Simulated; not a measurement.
System: GaN.

How it was computed, with an electronic-structure code: relaxed lattice of one prototype by several density functionals, zero stress, symmetry kept, spin-unpolarised plane waves.

| setting | value |
| --- | --- |
| prototype | 4H polytype |
| atoms in cell | 8 |
| periodic directions | 3 |

Predict the volume per atom by functional. The cases: PBE; PBEsol; LDA; r2SCAN.

The least value, 11.052 Å³, is that of LDA, and the largest, 11.759 Å³, that of PBE.

```
functional  volume per atom (Å³)  lattice constant a (Å)  lattice constant c (Å)
       PBE                11.759                   3.217                  10.495
    PBEsol                11.372                   3.181                  10.379
       LDA                11.052                   3.151                  10.283
    r2SCAN                11.372                   3.182                  10.377
```

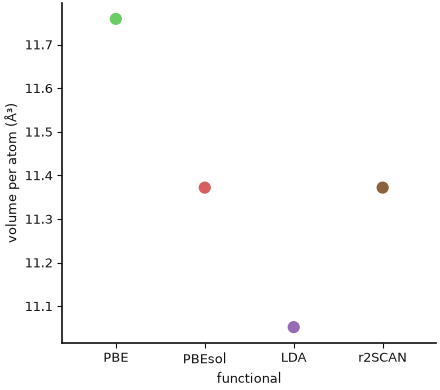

Time and hardware: 4 timed runs behind this (inputs of 8 atoms) took 9.1 to 21 s of wall time each, on 8 threads of Intel Xeon Platinum 8488C (Sapphire Rapids). The hosts were shared, so the times are rough. The program was a development build.
